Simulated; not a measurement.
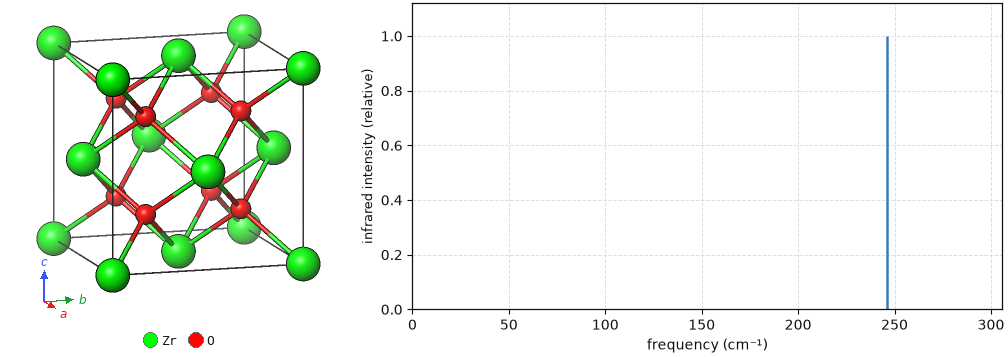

**Figure.** Infrared spectrum of the zone-centre phonons for ZrO₂, space group Fm-3m (No. 225) (cell built by us, not taken from a database). The spectrum is scaled to its strongest line. These are zero-field (TO) frequencies; inactive modes don't show. The conventional cell is drawn beside the plot.

The strongest infrared line is at 246.2 cm⁻¹, the only infrared-active level.

Calculation: perturbation theory at the zone centre of a relaxed insulator, optical modes (intensities summed over a level), dielectric tensors and Born charges, a negative frequency is imaginary, spin-unpolarised plane waves. Level: PBEsol.

- periodic directions: 3
- potentials: PAW
- wave cutoff: 420 eV
- k mesh: 8×8×8

Structure:
```cif
data_structure
_symmetry_space_group_name_H-M 'P 1'
_symmetry_Int_Tables_number 1
_cell_length_a 3.5809
_cell_length_b 3.5809
_cell_length_c 3.5809
_cell_angle_alpha 60.000
_cell_angle_beta 60.000
_cell_angle_gamma 60.000
_cell_volume 32.47
loop_
_atom_site_label
_atom_site_type_symbol
_atom_site_fract_x
_atom_site_fract_y
_atom_site_fract_z
_atom_site_occupancy
Zr1 Zr 0.00000 0.00000 0.00000 1
O1 O 0.25000 0.25000 0.25000 1
O2 O 0.75000 0.75000 0.75000 1
```

The PBEsol phonon run behind this needed 3.6 s (wall time) on 4 threads of Intel Xeon 6975P-C (Granite Rapids), with a peak memory of 0.54 GiB. The command was `dft run input.yaml --threads 4 --pin off --max-ram 7372MiB --backend cpu --events-out ev --progress --plain --runs-dir out`. The host was shared with other jobs. The program was a development build.
